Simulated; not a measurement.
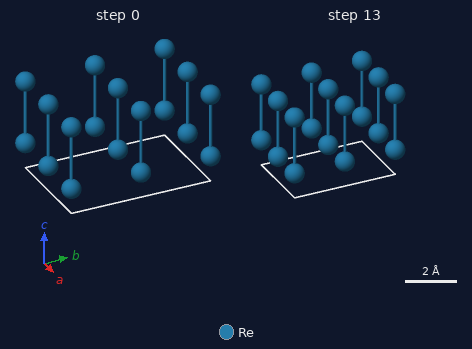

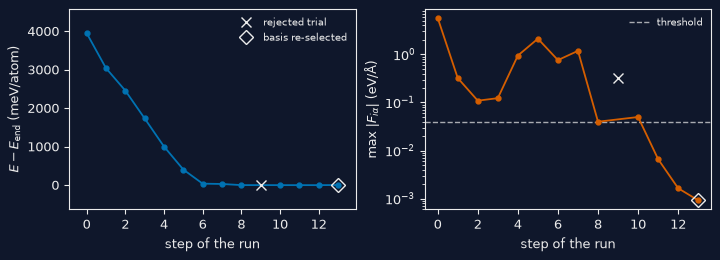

First and last geometry of a relaxation of a free-standing layer of Re (a generated structure, set up in P6/mmm) (coarse preliminary run), with the history of the run. A ball-and-stick model of the 2 × 2 repeat of the cell, outlined in the plane, without the vacuum, seen slightly off an axis.

Method: DFT PBE, scalar-relativistic, plane waves, PAW.

Input file:
```yaml
crystal:
  lattice:
    - [3.798039, 0.0, 0.0]
    - [-1.89902, 3.289199, 0.0]
    - [0.0, 0.0, 17.0]
  atoms:
    - { symbol: Re, position: [0.0, 0.0, 0.57349555] }
    - { symbol: Re, position: [0.0, 0.0, 0.42650445] }
  periodic: [true, true, false]
basis:
  ecutwfc: 420
kpoints:
  mp_grid: { grid: [6, 6, 1] }
hamiltonian:
  xc: pbe
scf:
  occupations: { method: gaussian, width: 0.1 }
  lower_state_search: "off"
output:
  forces: true
  stress: true
  eigenvalues: true
relax:
  adjacent_minimum: "off"
  f_tol: 0.04
  max_steps: 70
  cell: { stress_2d_tol: 0.16 }
```

Run as
```bash
dft run input.yaml --threads 1 --pin off --max-ram 2048MiB --backend cpu --events-out ev --progress --plain --runs-dir out
```

Question: Read the history and describe the run.

Answer: It converged. Over 11 accepted moves (13 points after the start) the energy falls by 3951 meV per atom. The largest force component goes from 5.8 to 0.00092 eV/Å. The line search rejected the trial step at point 9 of the run, counted from 0. At 1 point the geometry stayed and the basis and grid were re-selected for the new cell (energy shift of 2.9 meV per atom at most each time). The largest moves relative to the cell and the layer's centre, 0.12 Å, are those of Re1 and Re2. Re1 goes along the normal (−c). In the plane the drawn cell goes a 7.596 → 5.487 Å (−27.8 %), b 7.596 → 5.487 Å (−27.8 %). Some distances before and after: Re1–Re1 3.798 → 2.744 Å, Re1–Re2 2.499 → 2.265 Å. The program noted that it reset the height of the cell.

Time and hardware: the PBE cell relaxation behind this (2 atoms in its input) took 37 s on one thread of Intel Xeon 6975P-C (Granite Rapids), with a peak memory of 0.62 GiB. The host was shared with other jobs. The program was a development build.
